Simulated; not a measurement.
HfSi (slab)

The calculation's input:

```
crystal:
  lattice:
    - [3.753585276, 0.0, 0.0]
    - [0.0, 5.2009036311, 0.0]
    - [0.0, 0.0, 29.2335416946]
  atoms:
    - { symbol: Si, position: [0.75, 0.1397307456, 0.2565546138] }
    - { symbol: Hf, position: [0.25, 0.37405143, 0.3075338187] }
    - { symbol: Hf, position: [0.75, 0.87405143, 0.3424089059] }
    - { symbol: Si, position: [0.75, 0.3602692544, 0.3732403723] }
    - { symbol: Si, position: [0.25, 0.6397307456, 0.3933881108] }
    - { symbol: Hf, position: [0.25, 0.12594857, 0.4242195772] }
    - { symbol: Hf, position: [0.75, 0.62594857, 0.4590946643] }
    - { symbol: Si, position: [0.75, 0.1397307456, 0.4899261307] }
    - { symbol: Si, position: [0.25, 0.8602692544, 0.5100738693] }
    - { symbol: Hf, position: [0.25, 0.37405143, 0.5409053357] }
    - { symbol: Hf, position: [0.75, 0.87405143, 0.5757804228] }
    - { symbol: Si, position: [0.75, 0.3602692544, 0.6066118892] }
    - { symbol: Si, position: [0.25, 0.6397307456, 0.6267596277] }
    - { symbol: Hf, position: [0.25, 0.12594857, 0.6575910941] }
    - { symbol: Hf, position: [0.75, 0.62594857, 0.6924661813] }
    - { symbol: Si, position: [0.25, 0.8602692544, 0.7434453862] }
basis:
  ecutwfc: 420
kpoints:
  mp_grid: { grid: [9, 7, 1] }
hamiltonian:
  xc: pbe
  dispersion: d3bj
scf:
  occupations: { method: gaussian, width: 0.1 }
output:
  forces: true
  eigenvalues: true
  write_density: true
  write_potential: true
  elf: true
  volumetric_format: npy
efield:
  axis: 3
  dipole_correction: true
  ramp_width: 0.04
```

Launched as:

```sh
dft run input.yaml --threads 4 --pin off --max-ram 9216MiB --backend cpu --events-out ev --progress --plain --runs-dir out
```

Built by placing these elements on a known structure type; not relaxed (largest force 0.9 eV/Å).

The calculation used an electronic-structure code, DFT PBE+D3(BJ), scalar-relativistic, plane waves, PAW.

Core electrons are frozen (PAW), and the valence fields are smoothed inside the atomic spheres.

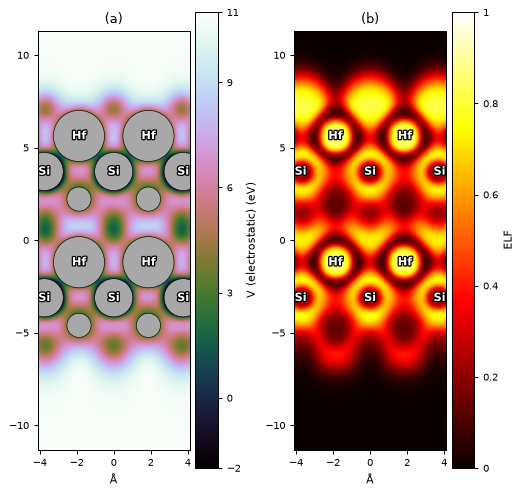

Figure 1. (a) electrostatic potential energy of an electron; (b) electron localisation function on the (010) plane of the calculation cell, a cut from vacuum to vacuum. Grey discs cover the atomic cores in the potential map.

> What does the map show?

- The plane passes through Si and Hf nuclei.
- Hf–Si (2.69 Å): the ELF peaks at about 0.70 in the valence shell of Si, 0.9 Å from its nucleus, and is about 0.30 at the midpoint.
- The features right at Hf lie inside the PAW spheres, where the map follows smoothed inner orbitals and isn't to be read closely.
- Outside the cores the potential energy rises away from the atoms and is highest in the vacuum; its zero is arbitrary.

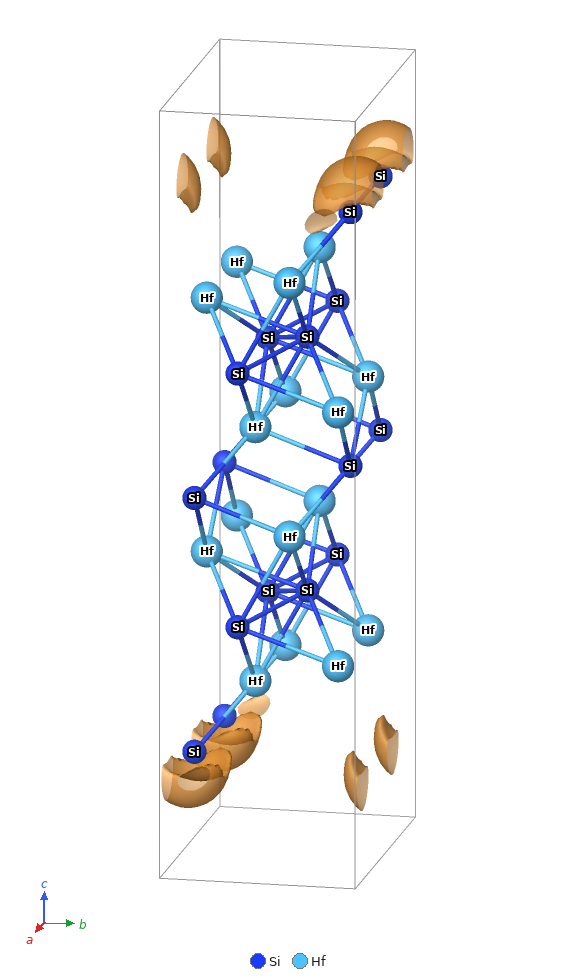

Figure 2. Isosurface of the electron localisation function at 0.85 (orange), seen slightly off an axis. Core shells and regions of very low density are left out. Sticks mark near contacts.

> Describe the localisation domains.

The ELF exceeds this value in two lobes on Si, pointing away from the bonds (lone pairs), counted in one cell of 16 atoms. Counts are for one cell; the picture repeats the cell along the surface. Along the contacts the grid gives the following. Si–Si (2.45 Å): the ELF peaks at about 0.70 between the atoms. Hf–Si (2.68 Å): the ELF peaks at about 0.70 in the valence shell of Si, 0.9 Å from its nucleus, and is about 0.30 at the midpoint.

> Metal or insulator at this level of theory?

It has no gap at the Fermi level in this calculation.

The PBE+D3(BJ) single point behind this (16 atoms in its input) took 97 s (wall time) on 4 threads of Arm Neoverse V1, with a peak memory of 2.4 GiB. The host was shared, so the time is rough. The program was a development build.
